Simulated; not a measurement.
System: BiTe.

How it was computed, with an electronic-structure code: a formula put on the sites of a structure type, uncorrected energy per atom over the elements' standard states (H N O F Cl as gases), plane-wave PAW DFT, cell and atoms relaxed at 0 K and 0 GPa, spin start parallel or as listed, metals to 4 meV/atom. Level: PBE, no spin polarisation.

wave cutoff 420 eV.

The names give the starting types; a cell can relax into another structure.

Predict the formation energy of each starting structure type. The cases: FeB type; hexagonal BN; nickel arsenide type.

The lowest is FeB type, at −0.074 eV/atom; the next, nickel arsenide type, is 0.052 eV/atom higher. In rising order: FeB type (−0.074), nickel arsenide type (−0.022), hexagonal BN (0.090), in eV/atom. The volume per atom, in Å³, is 34.40 for FeB type, 42.27 for hexagonal BN and 35.45 for nickel arsenide type. The final space group number is 59 for FeB type, 194 for hexagonal BN and 194 for nickel arsenide type.

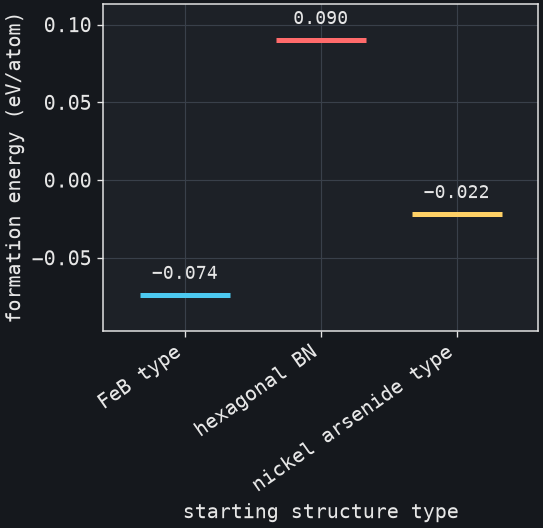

Time and hardware: 3 timed runs behind this (PBE cell relaxation; inputs of 4 atoms) took 69 s to 2.8 min of wall time each, on one thread of Intel Xeon 6975P-C (Granite Rapids). The hosts were shared, and the program was a development build.
